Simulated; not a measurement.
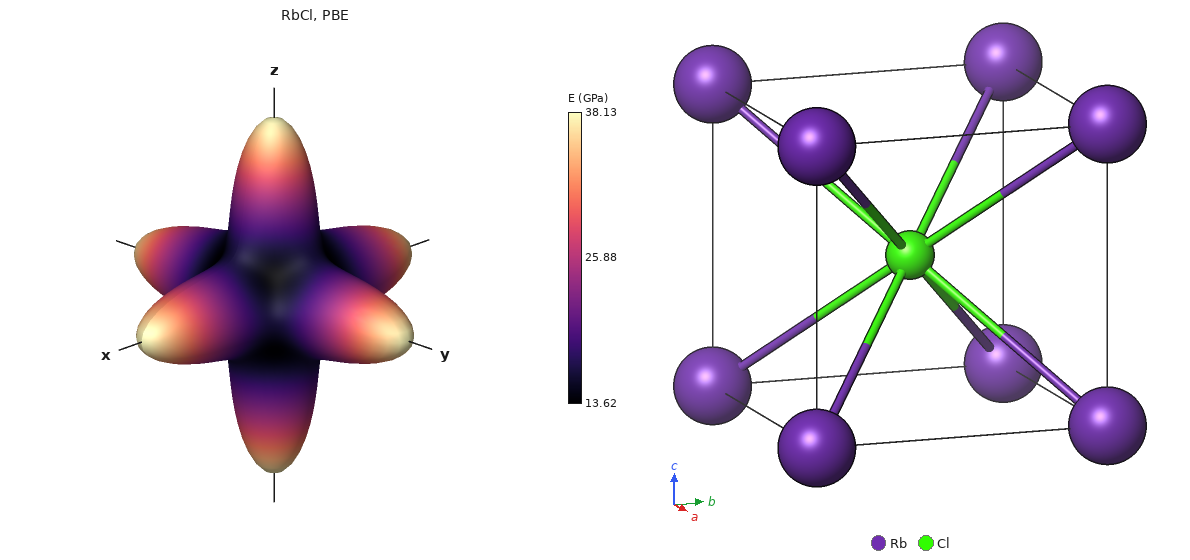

The plot gives the computed Young's modulus as a surface whose radius and colour give its value in each direction for RbCl, space group Pm-3m (No. 221) (cell built by us, not taken from a database). The cell is drawn beside the plot.

Structure:
```xyz
2
Lattice="4.0013 0.0000 0.0000 0.0000 4.0013 0.0000 0.0000 0.0000 4.0013" Properties=species:S:1:pos:R:3 pbc="T T T"
Rb    0.0000    0.0000    0.0000
Cl    2.0007    2.0007    2.0007
```

How it was computed, with an electronic-structure code: plane-wave density functional theory, PAW datasets, Gaussian smearing 0.05 eV: elastic constants from the stress of strained cells with relaxed atoms, Voigt order in the Cartesian frame of the cell vectors, engineering shear strains. Level: PBE, no spin polarisation.

PAW set soft_2; wave cutoff 420 eV; k mesh 10×10×10; symmetry use detected.

> Between which limits does E lie over all directions?

Over all directions E runs from 13.6 to 38.1 GPa, a ratio of 2.8, a strong anisotropy.

> What is E along the Cartesian axes and along their diagonal?

E is 38.1 GPa along x, y and z alike, and 13.6 GPa along the body diagonal x + y + z.

Timing: the PBE elastic-constant run behind this (2 atoms in its input) needed 18 s of wall time on 2 threads of Arm Neoverse V1, with a peak memory of 0.43 GiB. Command: `dft run input.yaml --threads 2 --pin off --max-ram 2662MiB --backend cpu --events-out ev --progress --plain --runs-dir out`. The host was shared, so the time is rough. The program was a development build.
